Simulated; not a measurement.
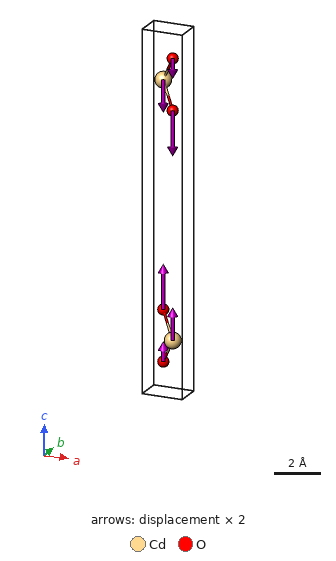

A relaxation of crystalline CdO2 (built on the MoS2-164 type type). The starting structure is drawn; purple arrows show the displacements (the part carried along by the change of the cell is left out), 2 times their true length.

Style: ball-and-stick. Shown: the cell of the calculation, slightly off an axis.

The calculation used an electronic-structure code, DFT, PBEsol, plane waves, PAW.

Input
```yaml
crystal:
  lattice:
    - [2.37489917, 0.0, 0.0]
    - [-1.18744959, 2.05672301, 0.0]
    - [0.0, 0.0, 16.16098758]
  atoms:
    - { symbol: Cd, position: [0.66666667, 0.33333333, 0.14883977] }
    - { symbol: Cd, position: [0.33333333, 0.66666667, 0.85116023] }
    - { symbol: O, position: [0.33333333, 0.66666667, 0.22037461] }
    - { symbol: O, position: [0.66666667, 0.33333333, 0.922749] }
    - { symbol: O, position: [0.33333333, 0.66666667, 0.077251] }
    - { symbol: O, position: [0.66666667, 0.33333333, 0.77962539] }
kpoints:
  mp_grid: { grid: [9, 9, 2] }
hamiltonian:
  xc: pbesol
scf:
  occupations: { method: fermi_dirac, width: 0.03 }
relax:
  f_tol: 0.01
  cell: {}
  max_steps: 120
```

Launched with:
```bash
dft run input.yaml --threads 2 --pin off --max-ram 20275MiB --backend cpu --events-out ev --progress --plain --runs-dir out
```

What did the optimiser do to the structure, and how much energy did it gain?

The largest moves relative to the cell, 1.02 Å, are those of O3 and O6. O3 goes along +c. Largest moves by element: O 1.02 Å, Cd 0.74 Å. Cell: a = b 2.375 → 3.692 Å (+55.4 %), c 16.161 → 7.293 Å (−54.9 %). Volume +9.0 %. Some distances before and after: Cd1–O6 10.194 → 2.843 Å, Cd1–Cd1 2.375 → 3.692 Å, Cd1–O4 3.654 → 2.843 Å, O3–O5 2.313 → 1.606 Å. Bond angles that change, for instance: Cd1–O3–Cd1 82.9° → 108.3°, O3–Cd1–O3 82.9° → 108.3°, O3–Cd1–O5 135.1° → 124.2°. The space group (tolerance 0.01 Å) goes from P-3m1 (No. 164) to P6_3/mmc (No. 194). Over 40 accepted moves (45 points after the start) the energy falls by 25.959 eV per cell of the calculation. The largest force component goes from 15 to 0.0021 eV/Å. The pressure goes from 177.85 to 0.01 GPa. At 5 points the geometry stayed and the basis and grid were re-selected for the new cell (energy shift of 1.189 eV per cell of the calculation at most each time).

Timing: the PBEsol relaxation behind this (6 atoms in its input) needed 52 s on 2 threads of AMD EPYC 7R13 (Zen 3), with a peak memory of 0.61 GiB. The host was shared with other jobs. The program was a development build.
